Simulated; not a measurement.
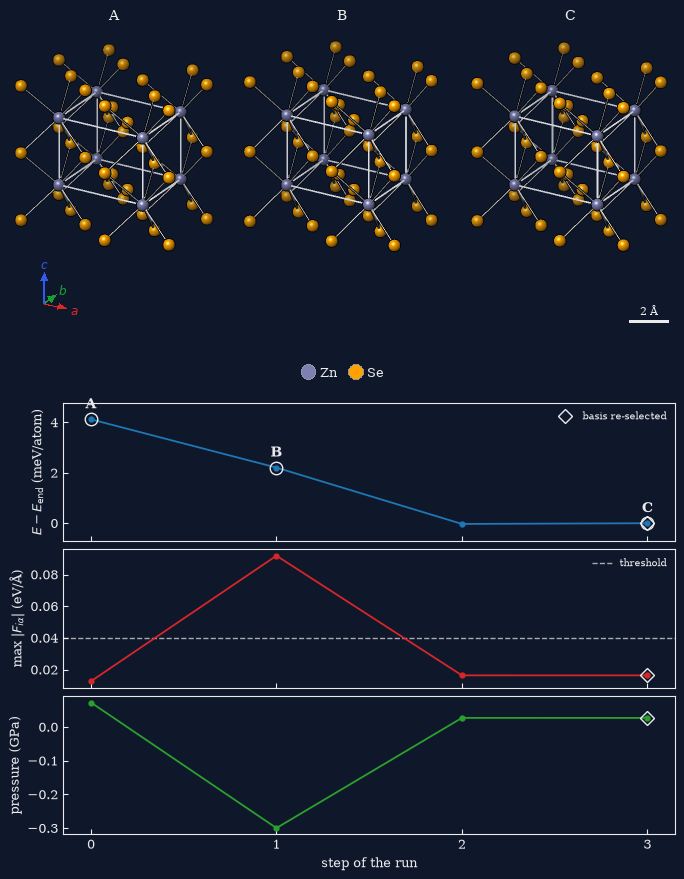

Frames of a relaxation of a crystal of ZnSe5 (a generated structure, set up in P-62m) (coarse preliminary run), marked on the history of the run. Style: ball-and-stick. Shown: the cell of the calculation, slightly off an axis.

Theory: DFT PBE, scalar-relativistic, plane waves, PAW.

The input:
```yaml
crystal:
  lattice:
    - [6.494653645, 0.0, 0.0]
    - [-3.2473268225, 5.6245350453, 0.0]
    - [0.0, 0.0, 3.5892767873]
  atoms:
    - { symbol: Zn, position: [0.0, 0.0, 0.0] }
    - { symbol: Se, position: [0.6666666667, 0.3333333333, 0.0] }
    - { symbol: Se, position: [0.3333333333, 0.6666666667, 0.0] }
    - { symbol: Se, position: [0.0, 0.3126384386, 0.5] }
    - { symbol: Se, position: [0.6873615614, 0.6873615614, 0.5] }
    - { symbol: Se, position: [0.3126384386, 0.0, 0.5] }
basis:
  ecutwfc: 420
kpoints:
  mp_grid: { grid: [3, 3, 6] }
hamiltonian:
  xc: pbe
scf:
  occupations: { method: gaussian, width: 0.1 }
  lower_state_search: "off"
output:
  forces: true
  stress: true
  eigenvalues: true
relax:
  adjacent_minimum: "off"
  f_tol: 0.04
  max_steps: 70
  cell: { stress_tol: 0.4 }
```

Command:
```bash
dft run input.yaml --threads 1 --pin off --max-ram 2560MiB --backend cpu --events-out ev --progress --plain --runs-dir out
```

What happens along the run?

Answer. The largest moves relative to the cell, 0.014 Å, are those of Se4, Se5 and Se6. Se6 goes along +a. Zn stays in place. The volume changes by −0.9 %, with a = b 6.495 → 6.392 Å (−1.6 %), c 3.589 → 3.671 Å (+2.3 %). Among the contacts that change: Zn1–Se4 2.710 → 2.723 Å. The space group stays P-62m (No. 189). The energy falls by 4.1 meV per atom in 2 accepted moves (3 points after the start). The largest force component goes from 0.013 to 0.016 eV/Å. The pressure goes from 0.07 to 0.03 GPa. The SCF was repeated once at an unchanged geometry on a basis and grid sized afresh for the cell, which shifted the energy by less than 0.05 meV per atom at most. The run took 45 s on 1 thread of Intel(R) Xeon(R) Platinum 8259CL CPU @ 2.50GHz (Skylake/Cascade Lake), on a shared host, peak memory 0.47 GiB. Energy changes below include the shifts from bases selected anew. From step 0 to 1: volume −1.0 %, energy −1.9 meV per atom. From step 1 to 3: volume +0.1 %, energy −2.2 meV per atom.
